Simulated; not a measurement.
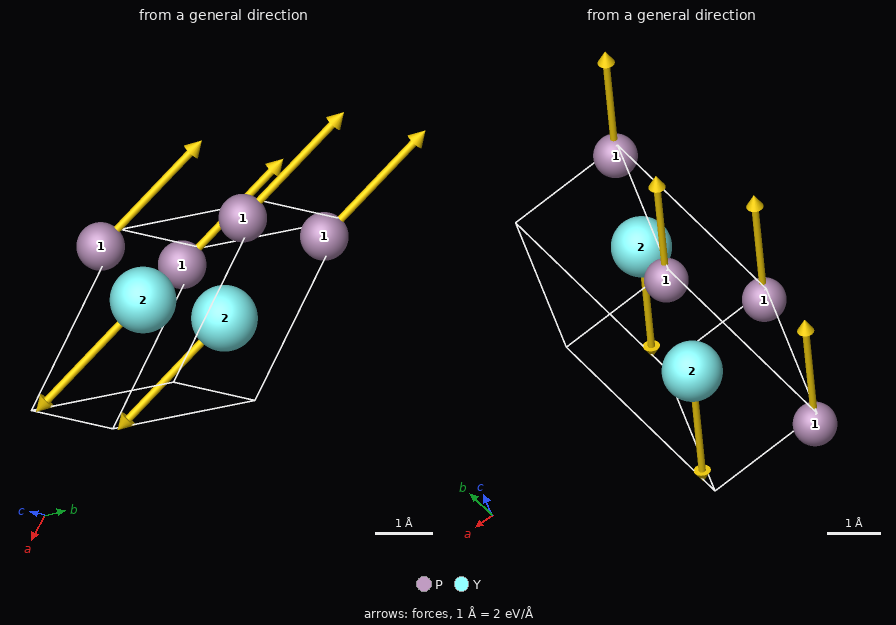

Shown here is a spheres-only view of the crystal, taken from two general directions. The wireframe shows the cell (the run's own, in a reduced setting). The arrows are the computed forces on the atoms.

System: YP. Computed with DFT, PAW plane waves, r2SCAN. Settings: E_cut = 500 eV, k-points about 0.32 Å⁻¹ apart, Methfessel-Paxton smearing of 0.036 eV, no spin polarisation.

Question: Are the atoms in equilibrium?

Answer: No. The atoms still feel forces of up to about 4.5 eV/Å, far above a usual threshold of 0.01 to 0.03 eV/Å.

Question: Find the atom with the largest force.

Answer: P1 and Y2, about 4.5 eV/Å.

The structure is a generated cell, made by putting these elements into a known structure type (the compound may or may not exist in this form), with the atoms shaken; no relaxation was done. It went into a calculation with the program.

The run behind this (2 atoms in its input) took 47 s on one thread (processor not recorded). The program was a development build.
